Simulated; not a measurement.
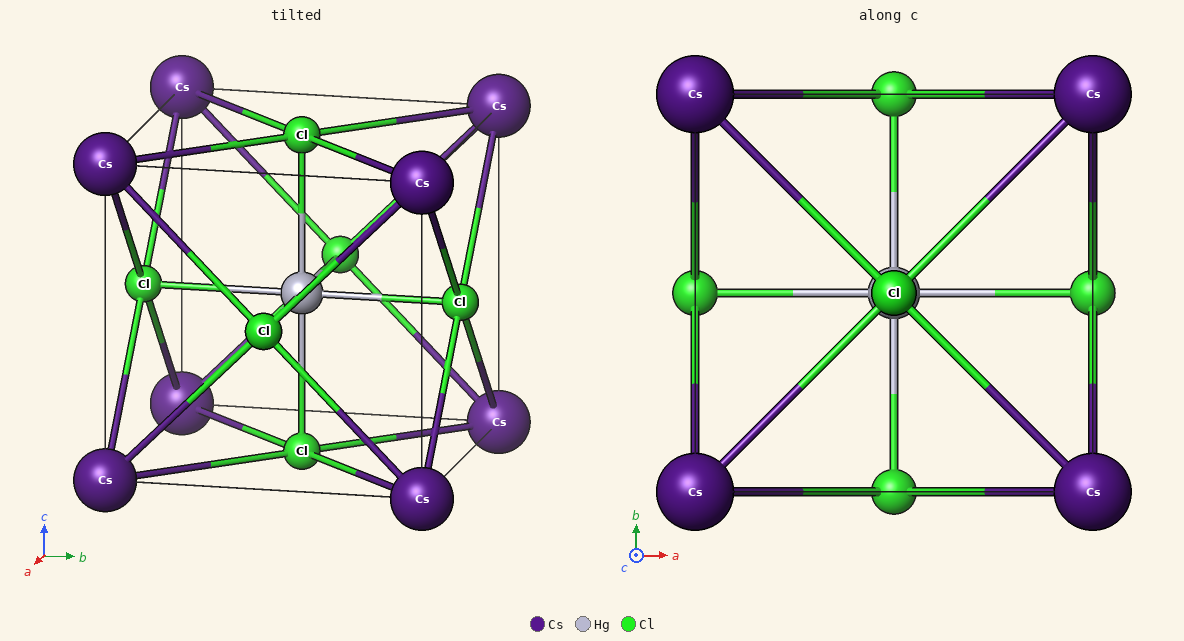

Ball-and-stick drawing of the structure, looking slightly off an axis and along the c axis. The parallelepiped is the conventional unit cell. Cell: a = 5.59 Å, b = 5.59 Å, c = 5.59 Å, α = 90.00°, β = 90.00°, γ = 90.00°.

The geometry is that of a generated cell, made by putting these elements into a known structure type (the compound may or may not exist in this form), without relaxation. It was run through an electronic-structure code as a DFT input.

**Notes on the structure:**

The compound is CsHgCl₃. The lattice is primitive cubic and the space group Pm-3m (No. 221). Structure type: cubic perovskite. Cell content 1 Cs, 1 Hg, 3 Cl; Z = 1. Each Cs has twelve Cl in a cuboctahedral arrangement at about 4.0 Å. Each Hg atom is coordinated by six Cl in an octahedral arrangement at about 2.8 Å. Cl is coordinated by four Cs and two Hg in a distorted octahedral arrangement (about 4.0 Å to Cs, 2.8 Å to Hg). The bonds build a three-dimensional framework.

Setup: DFT, PAW plane waves, LDA, spin-orbit; 420 eV cutoff, a 6×6×6 grid in reciprocal space, Fermi-Dirac smearing of 0.078 eV, no moments seeded, so the run stays non-magnetic, spinor wavefunctions.

**Predict the gap.**

No gap: in this calculation bands cross the Fermi level.

**What net charge does each kind of atom have (Bader)?**

Cs +0.89 e; Hg +0.76 e; Cl -0.55 e.

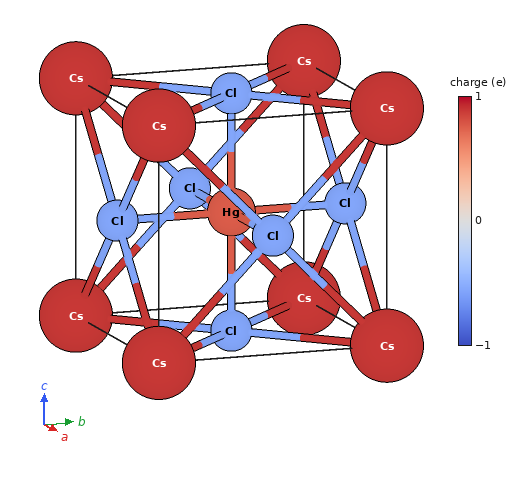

The atoms coloured by those charges. The run's cell of 5 atoms is drawn.

**Has the structure come to rest?**

No. All forces vanish to within 0.01 eV/Å. The pressure is -5.3 GPa, so the cell would contract.

Time and hardware: the run behind this (5 atoms in its input) took 1.7 min of wall time on 2 threads (processor not recorded). The program was a development build.
